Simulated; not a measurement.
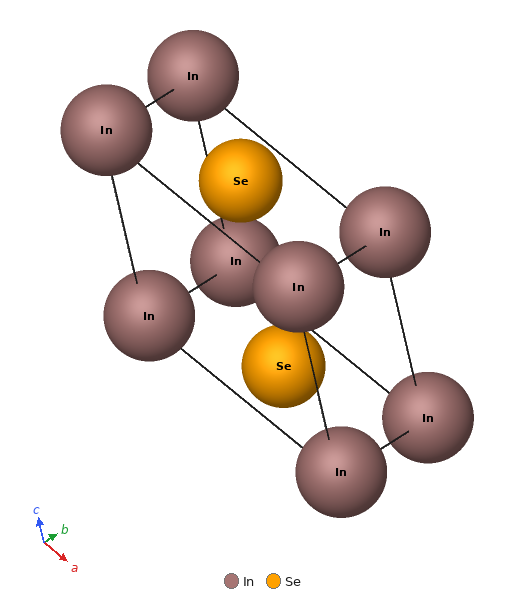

Shown here is a spheres-only view of the crystal, taken slightly off an axis. One cell (the run's own, in a reduced setting) is outlined, and atoms on its boundary appear in each equivalent place.

```yaml
crystal:
  lattice:
    - [-3.00529, -0.00033, -2.98798]
    - [3.01129, -0.00778, -2.99399]
    - [0.00072, -3.02137, 2.98693]
  atoms:
    - { symbol: In, position: [0.02015, 0.01634, 0.03314] }
    - { symbol: Se, position: [0.49560, 0.50491, 0.01894] }
```

Results below were computed with an electronic-structure code, DFT, PAW plane waves, r2SCAN; the settings were a kinetic-energy cutoff of 500 eV, k-points about 0.36 Å⁻¹ apart, Fermi-Dirac smearing of 0.1 eV, no spin polarisation.

How charged are the atoms, by the Bader scheme?

In +0.88 e; Se -0.88 e.

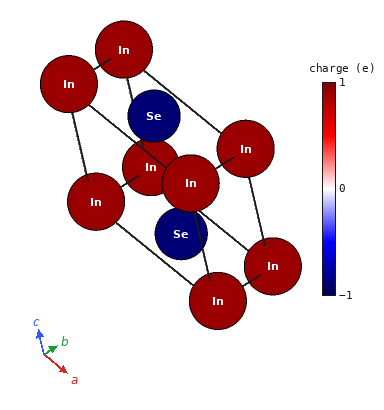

The atoms coloured by those charges.

The geometry is that of a generated cell, made by putting these elements into a known structure type (the compound may or may not exist in this form), with the atoms shaken, without relaxation. It was run through an electronic-structure code as a DFT input.

The run behind this (2 atoms in its input) took 36 s of wall time on one thread (processor not recorded). The program was a development build.
